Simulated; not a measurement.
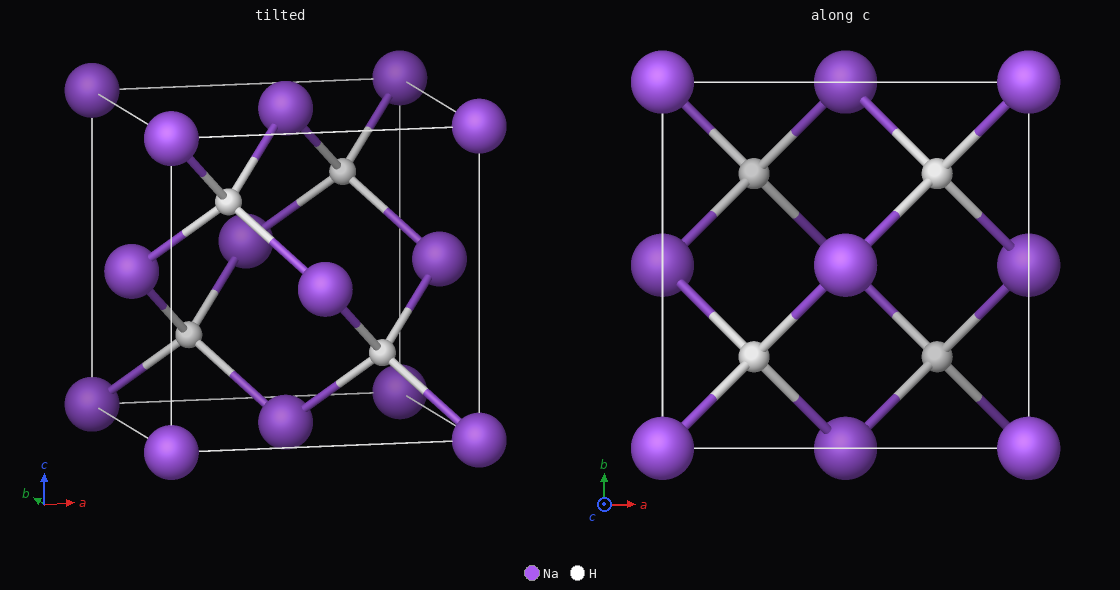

Ball-and-stick representation of a periodic structure, projected slightly off an axis and along the c axis. The frame is the conventional unit cell; atoms at its boundary are shown with their periodic copies.

NaH, zinc blende (sphalerite type), space group F-43m (No. 216), a = 4.924 Å, b = 4.924 Å, c = 4.924 Å, α = 90.00°, β = 90.00°, γ = 90.00°. The initial geometry was a structure type filled with these elements by a generator (whether the compound takes this form wasn't checked). The cell was then strained or its atoms displaced on purpose. A calculation with the program used it as input.

This one geometry was computed with an electronic-structure code (DFT, plane waves, PAW) at three levels of theory: PBE, HSE06 and r2SCAN. It was relaxed with r2SCAN and then strained.

Question: How does the band gap change with the level of theory?

Answer: PBE: a gap of 3.73 eV, indirect; r2SCAN: a gap of 4.19 eV, indirect; HSE06: a gap of 4.78 eV, indirect.

Question: Collect the results in a table.

Answer:
| level | cutoff (eV) | k-mesh of the run's cell | gap (eV) | pressure (GPa) |
| --- | --- | --- | --- | --- |
| PBE | 420 | 8×8×8 | 3.73 | 4.1 |
| HSE06 | 420 | 6×6×6 | 4.78 | 3.9 |
| r2SCAN | 500 | 8×8×8 | 4.19 | 3.9 |

Gaps are taken on the k-mesh or band path of each run.

Wall times with 2 atoms in the input: PBE single point, 0.27 s; r2SCAN single point, 0.63 s; HSE06 single point, 5.9 s. They ran on 4 threads of Intel Xeon 6975P-C (Granite Rapids). The times give a sense of scale, and aren't a controlled comparison. The hosts were shared, so the times are rough. The program was a development build.
